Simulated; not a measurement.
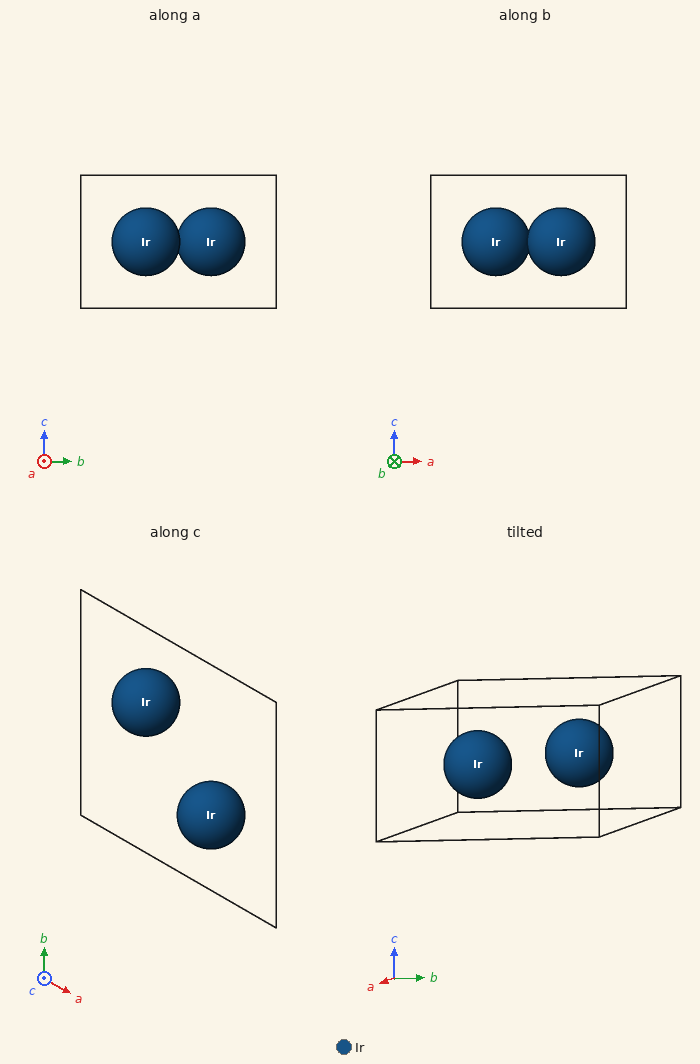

The image is a spheres-only drawing of a crystal, viewed along the a axis, along the b axis, along the c axis and slightly off an axis. Lines trace the edges of the conventional unit cell.

Lattice parameters: a = 4.2966 Å, b = 4.2966 Å, c = 2.5368 Å, α = 90.000°, β = 90.000°, γ = 120.000°.

Q: Convert the drawing into a CIF in P1 with every atom of the cell.

A:
```cif
data_structure
_symmetry_space_group_name_H-M 'P 1'
_symmetry_Int_Tables_number 1
_cell_length_a 4.2966
_cell_length_b 4.2966
_cell_length_c 2.5368
_cell_angle_alpha 90.000
_cell_angle_beta 90.000
_cell_angle_gamma 120.000
_cell_volume 40.56
loop_
_atom_site_label
_atom_site_type_symbol
_atom_site_fract_x
_atom_site_fract_y
_atom_site_fract_z
_atom_site_occupancy
Ir1 Ir 0.3333 0.6667 0.5000 1
Ir2 Ir 0.6667 0.3333 0.5000 1
```

The model was built from a structure type filled with this element by a generator (whether the element takes this form wasn't checked). The final geometry of a relaxation with DFT PBE, scalar-relativistic, plane waves, PAW is shown.

Timing: the PBE cell relaxation behind this (2 atoms in its input) took 1.8 min on one thread of Arm Neoverse V1, with a peak memory of 0.56 GiB. The command was `dft run input.yaml --threads 1 --pin off --max-ram 2560MiB --backend cpu --events-out ev --progress --plain --runs-dir out`. The host was shared, so the time is rough. The program was a development build.
